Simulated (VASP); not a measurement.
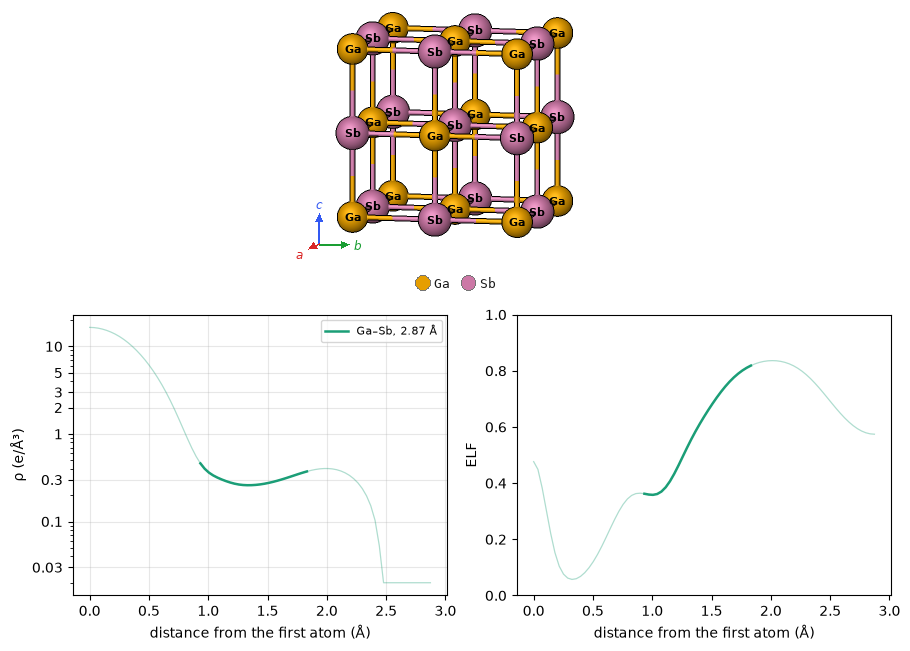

The picture shows: GaSb. Valence pseudo-density and ELF along straight lines between neighbouring atoms. Thin, pale parts lie inside the atomic spheres. The structure is drawn too.

Space group Fm-3m; started from the rocksalt prototype, which need not be the ambient phase.

Computed with DFT, PBEsol, plane waves, PAW in VASP.

Core electrons are frozen (PAW), and the valence fields are smoothed inside the atomic spheres.

**What can be read from the curves?**

Ga–Sb (2.87 Å): the density is about 0.27 e/Å³ at the midpoint; the ELF is about 0.65 at the midpoint.

The PBEsol single point behind this (2 atoms in its input) took 20 s (wall time) on one MPI rank of Intel Xeon Platinum 8488C. The command was `mpirun -np 1 vasp_std`. The host was shared, so the time is rough.
